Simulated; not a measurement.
```
Bi Br O
1.0
     3.97238    0.00000    0.00000
    -1.98619    3.44018    0.00000
     0.00000    0.00000   30.07192
Bi Br O
6 6 6
Direct
  0.66667 0.33333 0.11705
  0.33333 0.66667 0.45039
  0.00000 0.00000 0.78372
  0.00000 0.00000 0.21628
  0.66667 0.33333 0.54961
  0.33333 0.66667 0.88295
  0.33333 0.66667 0.28181
  0.00000 0.00000 0.61514
  0.66667 0.33333 0.94848
  0.33333 0.66667 0.05152
  0.00000 0.00000 0.38486
  0.66667 0.33333 0.71819
  0.00000 0.00000 0.13941
  0.66667 0.33333 0.47275
  0.33333 0.66667 0.80608
  0.66667 0.33333 0.19392
  0.33333 0.66667 0.52725
  0.00000 0.00000 0.86059
```

Space group R-3m; a cell that goes back to a database of computed crystals (as listed there, or changed since), not necessarily the ambient phase; started from the YOF-166 prototype, which need not be the ambient phase.

The calculation used DFT, r2SCAN+rVV10, plane waves, PAW.

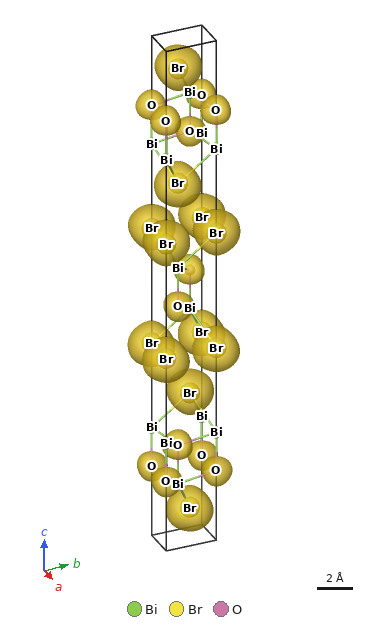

BiBrO. Isosurface of the ELF at 0.65 (yellow), seen slightly off an axis. Core shells and regions of very low density are left out. Sticks mark near contacts.

Core electrons are frozen (PAW), and the valence fields are smoothed inside the atomic spheres.

Question: Where are the electrons localised?

Answer: The ELF exceeds this value in six regions wrapped around Br (the valence shell of each) and six regions wrapped around O (the valence shell of each), counted in one cell of 18 atoms. Regions shared between cells count once. Profiles from the grid: Bi–O (2.31 Å): the ELF peaks at about 0.85 in the valence shell of O, 0.6 Å from its nucleus, and drops to about 0.20 between the two atoms: no localised pair shows between them. Bi–Br (3.02 Å): the ELF is about 0.30 at the midpoint.

Time and hardware: the r2SCAN+rVV10 relaxation behind this (6 atoms in its input) needed 4.1 min of wall time on 2 threads of Intel Xeon at 2.5 GHz (Skylake/Cascade Lake), with a peak memory of 1.1 GiB. Command: `dft run input.yaml --threads 2 --pin off --max-ram 2211MiB --backend cpu --events-out ev --progress --plain --runs-dir out`. The host was shared with other jobs. The program was a development build.
